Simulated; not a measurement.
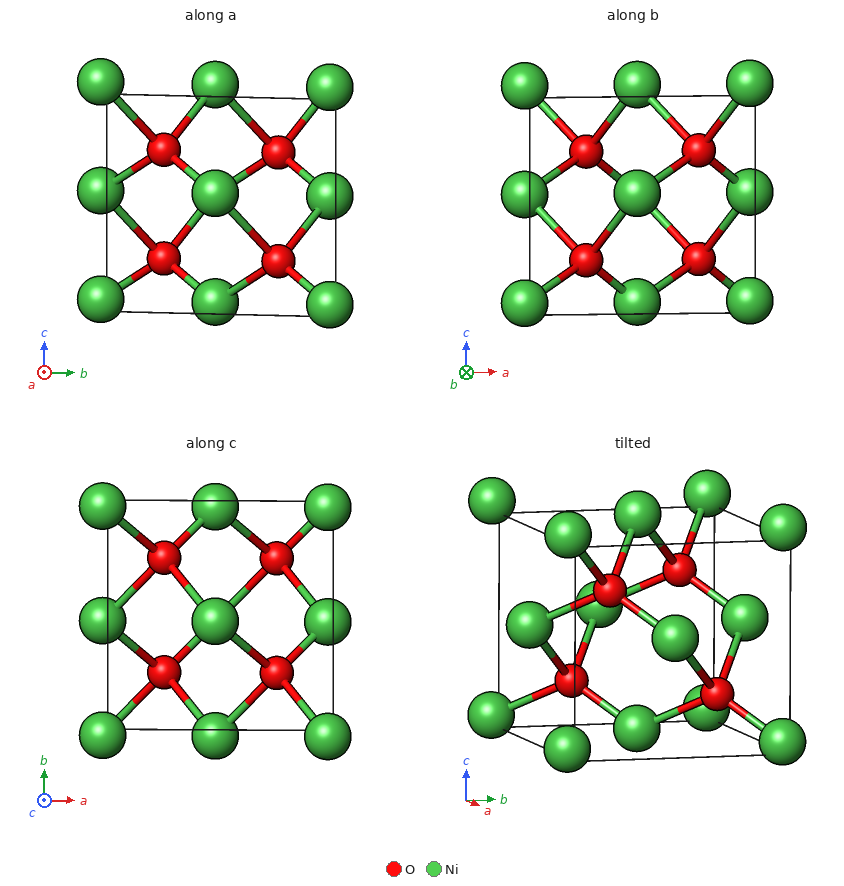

We look at a ball-and-stick model of the crystal along the a axis, along the b axis, along the c axis and slightly off an axis. One drawn cell (a repeat of the simulation cell) is framed, with atoms on its boundary repeated.

Lattice parameters: a = 4.346 Å, b = 4.424 Å, c = 4.196 Å, α = 91.36°, β = 89.36°, γ = 90.33°. Put a along x and b in the xy plane.

### From the views, write a POSCAR file, with free fractional coordinates to two decimals.

```
O Ni
1.0
     4.346    0.000    0.000
    -0.026    4.424    0.000
     0.047   -0.100    4.194
O Ni
4 4
Direct
  0.25 0.25 0.25
  0.75 0.75 0.25
  0.75 0.25 0.75
  0.25 0.75 0.75
  0.48 0.47 0.06
  0.98 0.97 0.06
  0.98 0.47 0.56
  0.48 0.97 0.56
```

Shown is a generated cell, made by substituting some atoms of a known structure, with the atoms shaken, as it stood before any relaxation. It went into a calculation with the program.

At this level of theory the cell isn't at rest (compressed, at 22 GPa and force components up to 2.9 eV/Å), so its distances can differ from those at equilibrium, the more so the softer the solid.

The run behind this (2 atoms in its input) needed 43 s of wall time on one thread (processor not recorded). The program was a development build.
